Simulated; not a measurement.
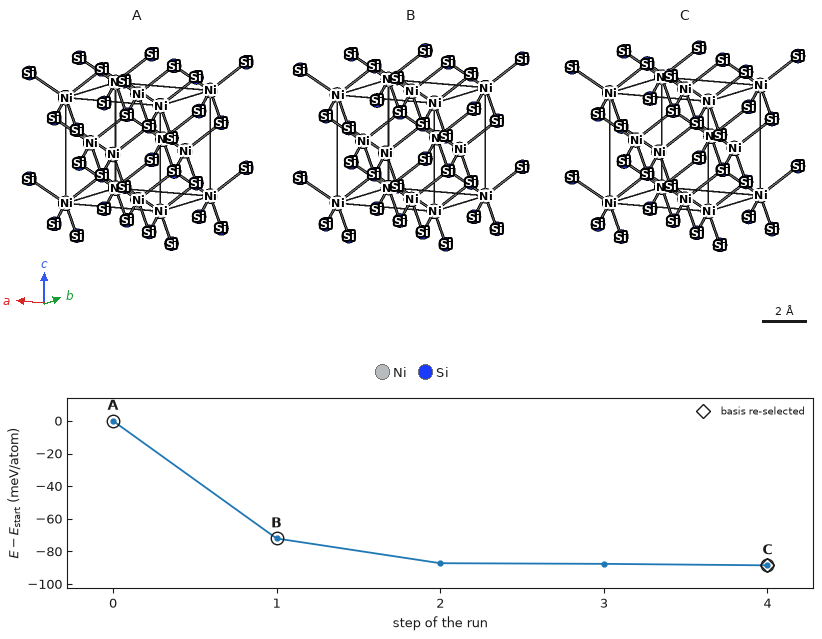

Frames of a relaxation of a crystal of SiNi (built on the zinc blende type) (coarse preliminary run), marked on the history of the run. Style: ball-and-stick. Shown: the conventional cell (4 times the calculation's cell), from a free direction. Lengths and directions refer to the drawn axes.

Theory: DFT PBE, scalar-relativistic, plane waves, PAW. Set-up: plane-wave cutoff 420 eV; k-point mesh 8 × 8 × 8; occupations gaussian; smearing width 0.1 eV; no spin polarisation; cell and atoms relaxed; force threshold 0.05 eV/Å; at most 80 steps.

Describe the path.

Over 3 accepted moves (4 points after the start) the energy falls by 88.5 meV per atom. All forces vanish by symmetry, so only the cell relaxes. Pressure: 15.92 GPa at the start and 0.18 GPa at the end. At 1 point the geometry stayed and the basis and grid were re-selected for the new cell (energy shift of 0.9 meV per atom at most each time). The atoms keep their places relative to the cell (all moves are under 0.005 Å). The drawn cell changes as follows: a = b = c 4.942 → 5.147 Å (+4.2 %); the volume changes by +13.0 %. Among the contacts that change: Ni–Si 2.140 → 2.229 Å. The space group stays F-43m (No. 216). The run took 7.5 s on 1 thread of Arm Neoverse V2 (shared host), peak memory 0.29 GiB. Energy changes below include the shifts from bases selected anew. From step 0 to 1: volume +7.2 %, energy −72.0 meV per atom. From step 1 to 4: volume +5.4 %, energy −16.5 meV per atom.

```
step  E − E(0), meV/atom  pressure, GPa  volume, Å³/atom                      note
   0                0.00          15.92           15.084                          
   1              -72.04           5.98           16.170                          
   2              -87.20           0.92           16.902                          
   3              -87.60           0.07           17.042                          
   4              -88.51           0.18           17.042  same geometry, new basis
```
